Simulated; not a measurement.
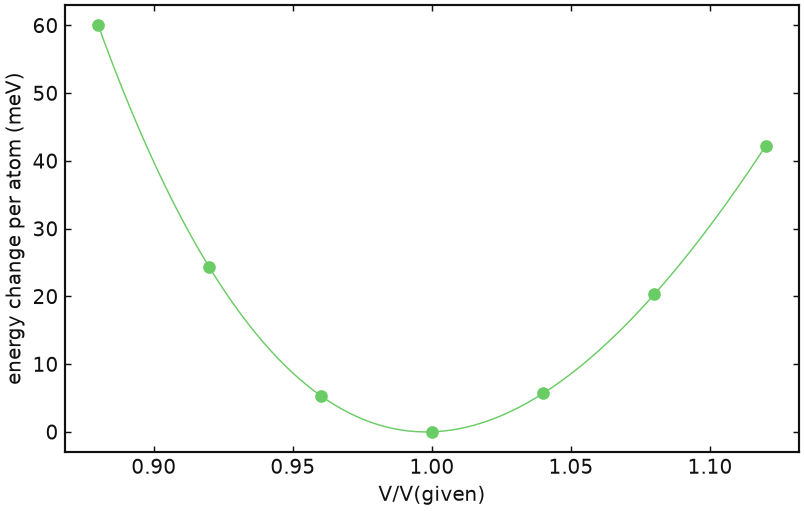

The figure shows the energy change per atom against V/V(given) for Al, space group Fd-3m (No. 227).

Starting cell:
```
Al
1.0
     0.00000    3.01374    3.01374
     3.01374    0.00000    3.01374
     3.01374    3.01374    0.00000
Al
2
Direct
  0.12500 0.12500 0.12500
  0.87500 0.87500 0.87500
```

How it was computed, with an electronic-structure code: plane-wave DFT, scalar-relativistic PAW made under PBE with cores redone for the functional, no dispersion; the given relaxed cell is scaled uniformly, energy at zero smearing counts from the unscaled cell, pressure at the given Fermi-Dirac smearing is positive in compression. Level: r2SCAN, no spin polarisation.

```json
{"setting": "wave cutoff", "value": "500 eV"}
{"setting": "smearing width", "value": "0.1 eV"}
{"setting": "k mesh", "value": "10×10×10"}
```

V(given) is 27.37 Å³/atom.

From this curve and the settings, what does the calculation give for the pressure at the same points?

The pressure falls from 6.69 GPa at V/V(given) 0.88 to −3.59 GPa at 1.12, and changes sign near 1.00.

```
V/V(given)  pressure (GPa)
      0.88            6.69
      0.92            4.00
      0.96            1.80
      1.00            0.01
      1.04           -1.45
      1.08           -2.63
      1.12           -3.59
```

Timing: 7 timed runs behind this (r2SCAN equation of state; inputs of 2 atoms) took 3.3 to 5.8 s of wall time each (median 4.9 s), on one thread of Intel Xeon Platinum 8259CL (Skylake/Cascade Lake). Launch command: `dft run input.yaml --threads 1 --pin off --max-ram 3584MiB --backend cpu --events-out ev --progress --plain --runs-dir out`. The hosts were shared, so the times are rough. The program was a development build.
